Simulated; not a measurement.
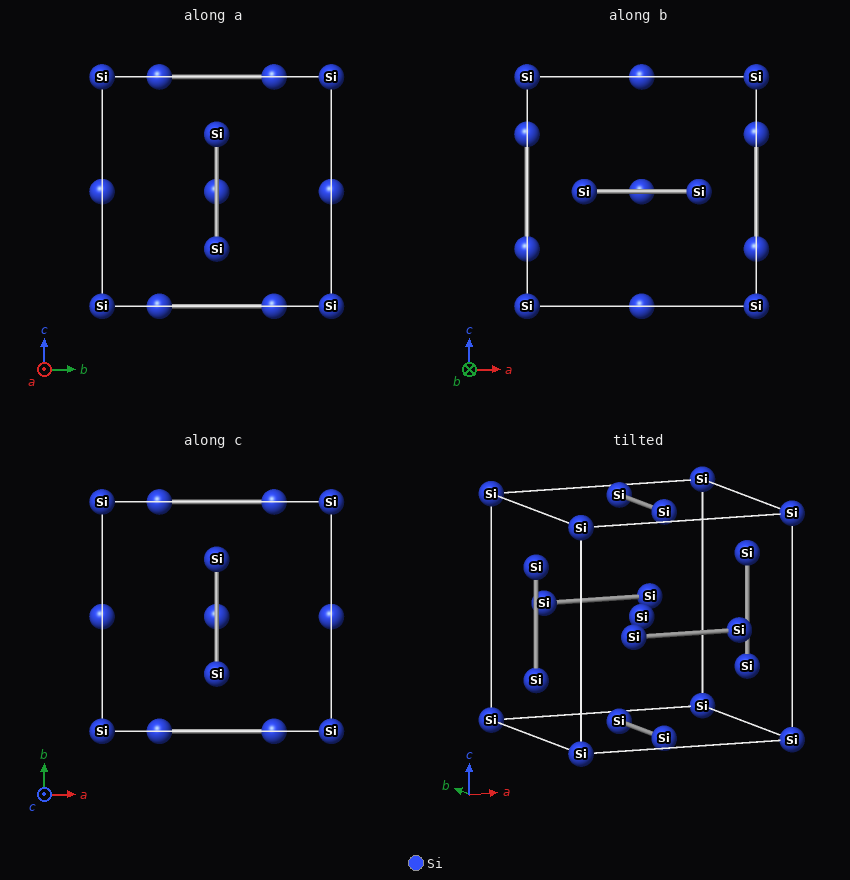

View along the a axis, along the b axis, along the c axis and slightly off an axis, drawn as a ball-and-stick model. The edges of the conventional unit cell are marked.

Lattice parameters: a = 5.1303 Å, b = 5.1303 Å, c = 5.1303 Å, α = 90.000°, β = 90.000°, γ = 90.000°.

Give the structure in the form of a CIF in P1 with every atom of the cell.

Answer.
```cif
data_structure
_symmetry_space_group_name_H-M 'P 1'
_symmetry_Int_Tables_number 1
_cell_length_a 5.1303
_cell_length_b 5.1303
_cell_length_c 5.1303
_cell_angle_alpha 90.000
_cell_angle_beta 90.000
_cell_angle_gamma 90.000
_cell_volume 135.03
loop_
_atom_site_label
_atom_site_type_symbol
_atom_site_fract_x
_atom_site_fract_y
_atom_site_fract_z
_atom_site_occupancy
Si1 Si 0.0000 0.0000 0.0000 1
Si2 Si 0.5000 0.5000 0.5000 1
Si3 Si 0.2500 0.0000 0.5000 1
Si4 Si 0.7500 0.0000 0.5000 1
Si5 Si 0.5000 0.2500 0.0000 1
Si6 Si 0.5000 0.7500 0.0000 1
Si7 Si 0.0000 0.5000 0.2500 1
Si8 Si 0.0000 0.5000 0.7500 1
```

The cell started as a structure type filled with this element by a generator (whether the element takes this form wasn't checked). Relaxation method: DFT, BLYP, plane waves (420 eV) with PAW, scalar-relativistic.

Run time: the BLYP relaxation behind this (8 atoms in its input) needed 4.5 s (wall time) on 4 threads of Arm Neoverse V1, with a peak memory of 0.42 GiB. Command: `dft run input.yaml --threads 4 --pin off --max-ram 8192MiB --backend cpu --events-out ev --progress --plain --runs-dir out`. The host was shared, and the program was a development build.
